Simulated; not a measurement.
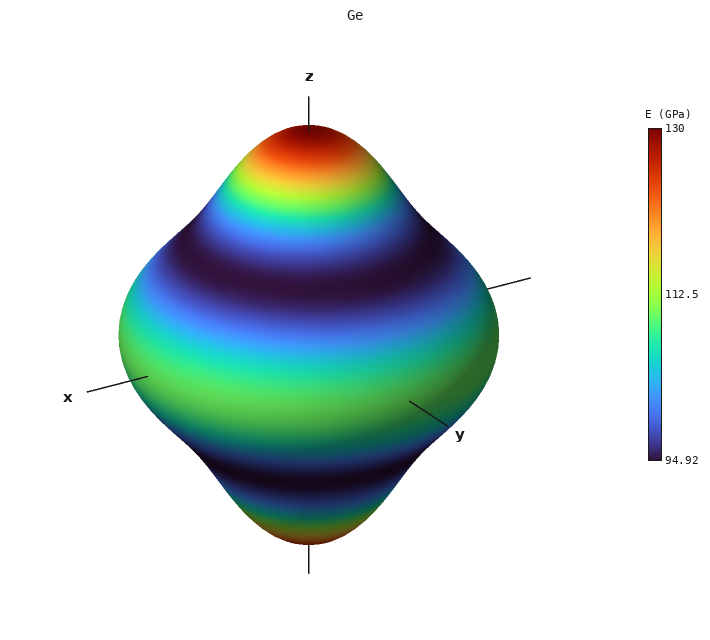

How it was computed, with an electronic-structure code: elastic stress-strain coefficients at zero temperature from small strains of the given cell, Voigt order xx yy zz yz xz xy, Cartesian axes of the cell vectors; plane waves with PAW datasets, Γ-centred k mesh. Level: PBE, no spin polarisation.

wave cutoff 420 eV; k mesh 12×12×2; occupations Fermi–Dirac; smearing width 0.15 eV; ions relaxed; strain amplitude 0.005.

Structure:
```yaml
crystal:
  lattice:
    - [4.06338, 0.00000, 0.00000]
    - [-2.03169, 3.51899, 0.00000]
    - [0.00000, 0.00000, 20.04078]
  atoms:
    - { symbol: Ge, position: [0.00000, 0.00000, 0.60443] }
    - { symbol: Ge, position: [0.00000, 0.00000, 0.27035] }
    - { symbol: Ge, position: [0.66667, 0.33333, 0.43750] }
    - { symbol: Ge, position: [0.66667, 0.33333, 0.77143] }
    - { symbol: Ge, position: [0.66667, 0.33333, 0.10448] }
    - { symbol: Ge, position: [0.33333, 0.66667, 0.93731] }
    - { symbol: Ge, position: [0.00000, 0.00000, 0.39557] }
    - { symbol: Ge, position: [0.00000, 0.00000, 0.72965] }
    - { symbol: Ge, position: [0.66667, 0.33333, 0.22857] }
    - { symbol: Ge, position: [0.66667, 0.33333, 0.56250] }
    - { symbol: Ge, position: [0.66667, 0.33333, 0.89552] }
    - { symbol: Ge, position: [0.33333, 0.66667, 0.06269] }
```

Young's modulus as a surface whose radius and colour give its value in each direction for Ge, space group P-6m2 (No. 187).

Over all directions E runs from 95 to 130 GPa, a ratio of 1.37. E is 110 GPa along x, 110 GPa along y and 130 GPa along z, and 95 GPa along the body diagonal x + y + z. The Hill averages are K = 59 GPa and G = 43 GPa, Poisson's ratio 0.21; K/G = 1.37, below Pugh's empirical 1.75, a sign of brittle behaviour.

Limits of the calculation: metal sensitive to the k mesh.

The PBE elastic-constant run behind this (12 atoms in its input) took 22 min of wall time on 4 threads of Intel Xeon 6975P-C (Granite Rapids), with a peak memory of 4 GiB. Launch command: `dft run input.yaml --threads 4 --pin off --max-ram 8192MiB --backend cpu --events-out ev --progress --plain --runs-dir out`. The host was shared, so the time is rough. The program was a development build.
